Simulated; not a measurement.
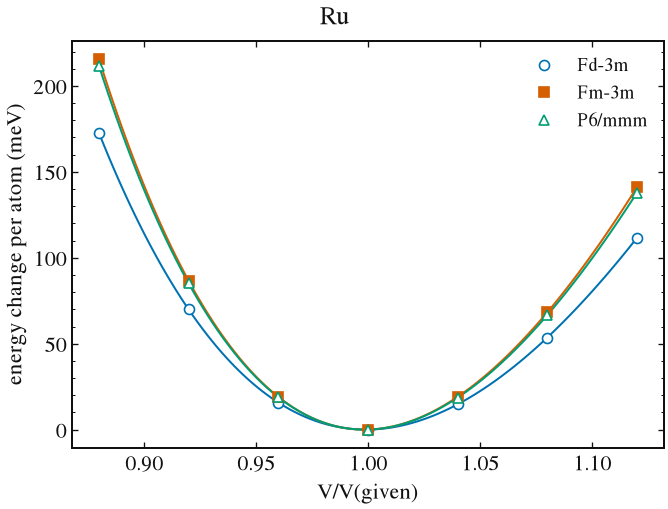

The figure shows the energy change per atom against V/V(given), with one curve for each structure, for Ru. Each energy curve has its own zero, so the curves don't rank the structures.

Calculation: plane-wave DFT, scalar-relativistic PAW made under PBE with cores redone for the functional, no dispersion; the given relaxed cell is scaled uniformly, energy at zero smearing counts from the unscaled cell, pressure at the given Fermi-Dirac smearing is positive in compression. Level: BLYP, no spin polarisation.

wave cutoff 420 eV; smearing width 0.1 eV.

Settings that differ: Fd-3m: k mesh 11×11×11; Fm-3m: k mesh 16×16×16; P6/mmm: k mesh 10×10×13; V(given) differs: Fd-3m 21.23 Å³/atom, Fm-3m 14.51 Å³/atom, P6/mmm 14.80 Å³/atom.

Question: Order the curves by fitted bulk modulus, smallest first.

Answer: Fd-3m 143, P6/mmm 253, Fm-3m 264 GPa.

Time and hardware: 21 timed runs behind this (BLYP equation of state) took 0.6 to 4.3 s of wall time each (median 1.2 s), on 2 threads of Intel Xeon 6975P-C (Granite Rapids) or Intel Xeon Platinum 8488C (Sapphire Rapids), where recorded. Some shared hosts; development build.
